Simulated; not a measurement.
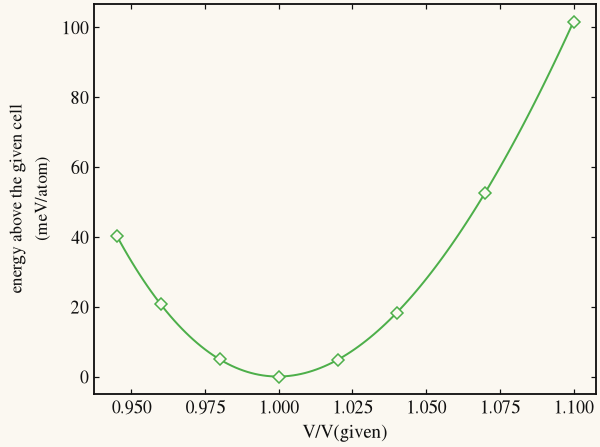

The figure shows the energy above the given cell against V/V(given).

Computed with an electronic-structure code: plane-wave density functional theory, PAW datasets, Gaussian smearing 0.05 eV: equation of state, the given cell scaled in volume with shape and atoms relaxed at each volume (as far as symmetry leaves them free); third-order Birch-Murnaghan fit. Level: PBE, no spin polarisation.

For which of these solids was it computed?
A. ThB₆, Pm-3m (No. 221), 9.9 Å³/atom
B. ThGe₂Rh₂, I4/mmm (No. 139), 18.4 Å³/atom
C. ThIr₂, Fd-3m (No. 227), 19.1 Å³/atom

C, ThIr₂: energy above the given cell from 0 meV/atom to 102 meV/atom, V0 19.07 Å³/atom, B0 203 GPa. The others give: ThGe₂Rh₂, energy above the given cell from 0.00 meV/atom to 70.45 meV/atom, V0 18.38 Å³/atom, B0 148 GPa; ThB₆, energy above the given cell from 0.00 meV/atom to 52.46 meV/atom, V0 9.912 Å³/atom, B0 197 GPa.

Timing: 24 of the runs behind this (inputs of 5 to 7 atoms) took 2.8 to 47 s of wall time each (median 4 s), on 4 threads of Arm Neoverse V1. The hosts were shared with other jobs. The program was a development build.
